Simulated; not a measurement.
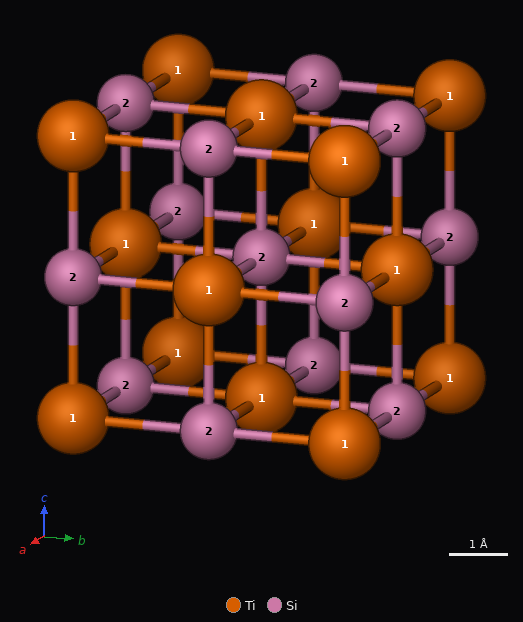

Figure 1. The input geometry (ball-and-stick view of the cell 4 times as large as that of the calculation, set on its symmetry axes, seen slightly off an axis; atoms are numbered from 1 in the order of the input).

**Run report: TiSi, single-point calculation**

TiSi (Fm-3m, 2 atoms in the cell), computed with DFT PBEsol, scalar-relativistic, plane waves, PAW, no spin polarisation.

Figures and captions count atoms from 1; the log counts them from 0 in places.

### Log
```
Engine: dft, aarch64-unknown-linux-gnu
Pseudopotentials: kind: paw
Pseudopotential: Ti, paw, valence charge 12, recommended cutoff 420 eV (normal), Ti.paw
Pseudopotential: Si, paw, valence charge 4, recommended cutoff 420 eV (normal), Si.paw
Functional definition: PBEsol
  exchange = pbesol_x
  correlation = pbesol_c
Crystal: 2 atoms, lattice volume = 32.367 Å³
Basis set: ecut = 420 eV, 609 PW (Γ), exchange–correlation on 48×48×48 points (8 copies of the dense FFT grid, shifted against one another)
Bands: 12, of which v1, the nominal top of the filled ones, is band 8 counted from 1 (7 counted from 0)
Symmetry: 48 space group operations
Space group: Fm-3m (ITA 225), of the structure as read, at distance tolerance 3.2e-5 Å
k-points: 16 of 216
Non-local potential: Ti, projectors of the file, l = 0: 3, l = 1: 2, l = 2: 3, l = 3: 1
Non-local potential: Si, projectors of the file, l = 0: 2, l = 1: 2, l = 2: 2
PAW form: soft (Blöchl's): semilocal exchange-correlation on the pseudo side does not see the compensation charge
PAW frozen core: Ti, regenerated for the run's functional, and the local potential with it (the file was generated under x = pbe(κ = 0.804, μ = 0.2195149727645171), c = pbe(β = 0.06672455060314922))
PAW frozen core: Si, regenerated for the run's functional, and the local potential with it (the file was generated under x = pbe(κ = 0.804, μ = 0.2195149727645171), c = pbe(β = 0.06672455060314922))
PAW one-centre angular grid: Ti, 590 points (default); XC on 64 Gauss nodes
PAW one-centre angular grid: Si, 110 points (default); XC on 64 Gauss nodes
Initial density: superposition of atomic densities (neutral atoms: chi_scale 0, normalization atom), corrected by the library's trained network
Initial wavefunctions: pseudopotential atomic-orbital guess
Functional: x = pbesol(κ = 0.804, μ = 0.12345679012345678), c = pbesol(β = 0.046)
SCF iter   1: F=—  HF=-3096.363365 eV  |F-HF|=—  |Δ(HF+E_count)|=         —  Δρ=7.45e-3  dr2=1.70e-2  ethr=1.77e-3  ⟨swp⟩=5.1  Hψ=1056  notcnv=0
preconditioner: auto → none  [insulator: Δε(μ)=0.127 eV  Ē_g=5.819 eV  σ=0.050 eV  W_gap=0.57  n_scr=8 (ndim 8)  ℏωp=18.5 eV  f_vac=0.000  D(μ)=1.50/eV (n_scr^D=14)  ε∞_Penn≈11.1]
SCF iter   2: F=—  HF=-3096.360253 eV  |F-HF|=—  |Δ(HF+E_count)|=   3.11e-3  Δρ=2.74e-3  dr2=1.81e-3  ethr=1.06e-4  ⟨swp⟩=2.0  Hψ=378  notcnv=0  defer=1
SCF iter   3: F=—  HF=-3096.359981 eV  |F-HF|=—  |Δ(HF+E_count)|=   2.73e-4  Δρ=3.90e-4  dr2=1.29e-5  ethr=1.13e-5  ⟨swp⟩=2.2  Hψ=239  notcnv=0  defer=1
SCF iter   4: F=—  HF=-3096.359983 eV  |F-HF|=—  |Δ(HF+E_count)|=   2.28e-6  Δρ=3.10e-5  dr2=1.37e-7  ethr=8.07e-8  ⟨swp⟩=2.2  Hψ=268  notcnv=0  defer=1
iter 5 did not close the SCF: its close was put off for the readings that it lacked (scf_convergence_deferred on its scf_iter line)
SCF iter   5: F=-3096.359983 eV  HF=-3096.359983 eV  |F-HF|=9.69e-11  |Δ(HF+E_count)|=   6.28e-9  Δρ=1.76e-6  dr2=3.62e-10  ethr=8.57e-10  ⟨swp⟩=2.7  Hψ=285  notcnv=0  defer=1
SCF iter   6: F=-3096.359983 eV  HF=-3096.359983 eV  |F-HF|=5.91e-12  |Δ(HF+E_count)|=  1.63e-10  Δρ=2.82e-7  dr2=1.16e-11  ethr=2.27e-12  ⟨swp⟩=1.2  Hψ=592  notcnv=0
SCF 1 converged in 6 iterations: F = -3096.359983 eV  dr2 = 1.16e-11
  greatest PAW one-centre occupation: 0.999 electrons in one spin orbital (limit 2), on the Ti atom at site 0 (counted from 0), in its partial waves of l = 0
SCF converged after 6 iterations
Free energy (F): -3096.359983 eV
Harris-Foulkes:  -3096.359983 eV  (|F-HF|=5.91e-12)
Internal energy: -3096.358165 eV  (E = F + TS)
E sigma→0 (E₀):  -3096.359074 eV
Entropy (-TS):   -0.001818 eV (-0.909 meV/atom)
Fermi energy:    11.281483 eV
--- Per-component energies (eV) ---
  E_band       = -158.523252
  E_kinetic    = 314.359450
  E_local      = -994.131347  (includes V_loc(G=0)·N_el)
  E_nonlocal   = 36.494218
  E_hartree    = 414.035823
  E_xc         = -152.691251
  E_vxc        = -169.996117  (∫ρ·V_xc dr)
  E_paw        = -1521.677014  (= ΣΔE_a)
  E_vpaw       = -173.321117  (= ΣTr[D̂ρ^β])
  E_aug_tail   = 0.000113  (compensation charges beyond the density's cutoff)
  E_ewald      = -1192.919103
  E_core_change = 0.170945  (= ΣΔE_core)
  E_smearing   = -0.001818  (= −TS)
  E_closure    = 0.000000  (closes the sum)
  Σ components = -3096.359983   (vs F -3096.359983, Δ=0.00e0)
--- Forces (eV/Å), atoms counted from 1 ---
  atom   1  Ti    -0.00000000    -0.00000000    -0.00000000
  atom   2  Si    -0.00000000     0.00000000     0.00000000
  max |Σ_I F_I| component: 1.10e-30 eV/Å
--- Stress (GPa, compression-positive) ---
       -1.718476      -0.000000      -0.000000
       -0.000000      -1.718476       0.000000
       -0.000000       0.000000      -1.718476
  P = ⅓ Tr σ = -1.7185 GPa (-17.185 kbar)
--- Band table (eV; the first three rows and the last of 16) ---
  k-point 0: bands = ["-45.2422", "-21.5965", "-21.5965", "-21.5965", "0.9997", "11.2701", "11.2701", "11.2701", "11.6613", "11.6613", "14.6789", "14.6789"]
  k-point 1: bands = ["-45.2397", "-21.6240", "-21.6001", "-21.6001", "1.4897", "10.2943", "10.8014", "10.8014", "11.6970", "11.6970", "14.0440", "15.8034"]
  k-point 2: bands = ["-45.2346", "-21.6786", "-21.6073", "-21.6073", "2.8510", "7.9738", "9.8807", "9.8807", "12.5062", "12.5062", "13.7130", "17.5183"]
  k-point 15: bands = ["-45.2291", "-21.6789", "-21.6499", "-21.6372", "4.3682", "7.9665", "8.7413", "9.6814", "12.7401", "13.3534", "13.4483", "13.4517"]
```

The run was set up as follows.

### The input
```yaml
crystal:
  lattice:
    - [0.0, 2.5294405497, 2.5294405497]
    - [2.5294405497, 0.0, 2.5294405497]
    - [2.5294405497, 2.5294405497, 0.0]
  atoms:
    - { symbol: Ti, position: [0.0, 0.0, 0.0] }
    - { symbol: Si, position: [0.5, 0.5, 0.5] }
basis:
  ecutwfc: 420
kpoints:
  mp_grid: { grid: [6, 6, 6] }
hamiltonian:
  xc: pbesol
scf:
  occupations: { method: gaussian, width: 0.05 }
output:
  forces: true
  stress: true
  eigenvalues: true
```

Command:
```bash
dft run input.yaml --threads 1 --pin off --max-ram 1228MiB --backend cpu --events-out ev --progress --plain --runs-dir out
```

### Results in brief

```tsv
quantity	value
outcome	converged
space group (tolerance 0.01 Å)	Fm-3m (225)
electrons treated	16
free energy	−3096.3600 eV
Fermi energy	11.281 eV
gap on the k-point mesh	none (metallic)
pressure	−1.72 GPa
largest force (length of the vector)	under 0.001 eV/Å
hardware	1 thread of Arm Neoverse N1, 90 GiB of memory available, shared host
wall time	1.3 s
peak memory	0.27 GiB
```
